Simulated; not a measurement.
A periodic structure is given below.

```yaml
crystal:
  lattice:
    - [4.62600, 0.00000, 0.00000]
    - [-2.31300, 4.00623, 0.00000]
    - [0.00000, 0.00000, 14.49300]
  atoms:
    - { symbol: Fe, position: [0.00000, 0.00000, 0.50000] }
    - { symbol: Fe, position: [0.66667, 0.33333, 0.33333] }
    - { symbol: B, position: [0.33333, 0.66667, 0.41667] }
    - { symbol: B, position: [0.00000, 0.00000, 0.25000] }
    - { symbol: O, position: [0.63131, 0.66667, 0.41667] }
    - { symbol: O, position: [0.33333, 0.96464, 0.41667] }
    - { symbol: O, position: [0.03536, 0.36869, 0.41667] }
    - { symbol: O, position: [0.70202, 0.00000, 0.25000] }
    - { symbol: O, position: [0.00000, 0.70202, 0.25000] }
    - { symbol: O, position: [0.29798, 0.29798, 0.25000] }
    - { symbol: Fe, position: [0.66667, 0.33333, 0.83333] }
    - { symbol: Fe, position: [0.33333, 0.66667, 0.66667] }
    - { symbol: B, position: [0.00000, 0.00000, 0.75000] }
    - { symbol: B, position: [0.66667, 0.33333, 0.58333] }
    - { symbol: O, position: [0.29798, 0.00000, 0.75000] }
    - { symbol: O, position: [0.00000, 0.29798, 0.75000] }
    - { symbol: O, position: [0.70202, 0.70202, 0.75000] }
    - { symbol: O, position: [0.36869, 0.33333, 0.58333] }
    - { symbol: O, position: [0.66667, 0.03536, 0.58333] }
    - { symbol: O, position: [0.96464, 0.63131, 0.58333] }
    - { symbol: Fe, position: [0.33333, 0.66667, 0.16667] }
    - { symbol: Fe, position: [0.00000, 0.00000, 0.00000] }
    - { symbol: B, position: [0.66667, 0.33333, 0.08333] }
    - { symbol: B, position: [0.33333, 0.66667, 0.91667] }
    - { symbol: O, position: [0.96464, 0.33333, 0.08333] }
    - { symbol: O, position: [0.66667, 0.63131, 0.08333] }
    - { symbol: O, position: [0.36869, 0.03536, 0.08333] }
    - { symbol: O, position: [0.03536, 0.66667, 0.91667] }
    - { symbol: O, position: [0.33333, 0.36869, 0.91667] }
    - { symbol: O, position: [0.63131, 0.96464, 0.91667] }
```

### What would you see if this were drawn?

Formula: FeBO3. It is rhombohedral (trigonal R), space group R-3c (No. 167). The cell has 30 atoms, namely 6 Fe, 6 B, 18 O. Fe is coordinated by six O in an octahedral arrangement at 2.03 Å. B is linked to three O in a trigonal planar arrangement at 1.38 Å. About every O there are two Fe and one B in a distorted trigonal planar arrangement (2.03 Å to Fe, 1.38 Å to B). The bonds build a three-dimensional framework.

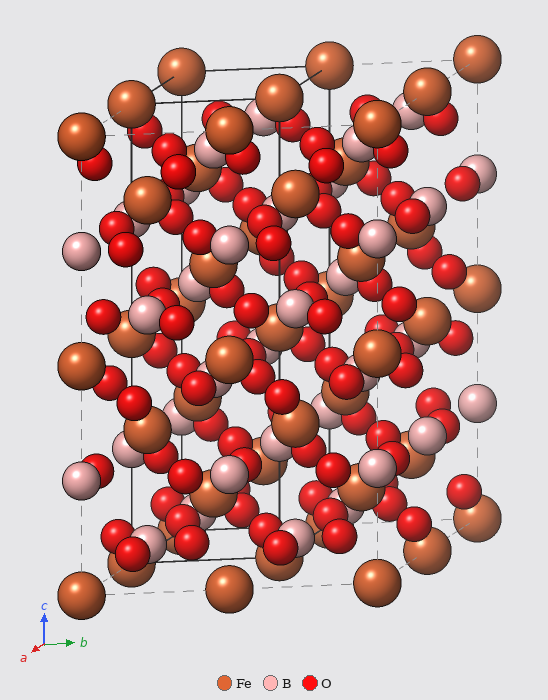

The figure gives a spheres-only picture of the atoms, viewed slightly off an axis. The conventional unit cell (solid box) is repeated to 2×2×1 cells. Colours: iron orange, boron pink, oxygen red.

The cell started as a structure as deposited in the Crystallography Open Database. Earlier steps of the study may have refined or changed the cell and positions. It was set up as input for a calculation with the program.

Cost: the run behind this (10 atoms in its input) lasted 1.3 s of wall time on 4 threads of Intel Xeon Platinum 8259CL (Skylake/Cascade Lake), with a peak memory of 0.28 GiB. The command was `dft run input.yaml --threads 4 --pin off --max-ram 10240MiB --backend cpu --events-out ev --progress --plain --runs-dir out`. The host was shared, and the program was a development build.
